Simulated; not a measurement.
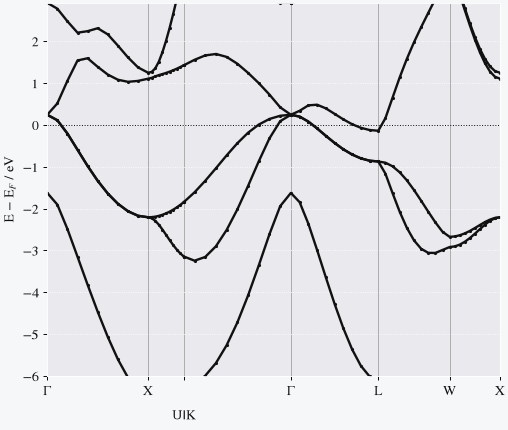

Band structure of zincblende GaBi, space group F-43m, 2 atoms in the primitive cell, relaxed with r2SCAN (cubic a = 6.358 Å). Method: PBE, built-in PAW set, no spin polarisation, no spin-orbit coupling, 8×8×8 k mesh, 420 eV cutoff, Fermi-Dirac smearing of 0.02 eV. Energies are counted from the Fermi level.

A metal: 3 bands cross the Fermi level along this path. Bands cross the Fermi level on Γ–X, K–Γ, Γ–L and L–W, and not on X–U and W–X. At Γ the nearest levels lie 1.63 eV below and 0.24 eV above the Fermi level.

Spin-orbit coupling is left out, which matters for Bi. A semilocal functional can make such a compound a metal by letting its bands overlap. The cell was built by a generator and needn't be a form met in nature. Bands are joined in order of energy, so crossings between the computed points show as kinks or gaps.

Timing: the PBE band structure behind this (2 atoms in its input) took 4.2 s (wall time) on 2 threads of Arm Neoverse V1, with a peak memory of 0.36 GiB. The host was shared, so the time is rough. The program was a development build.
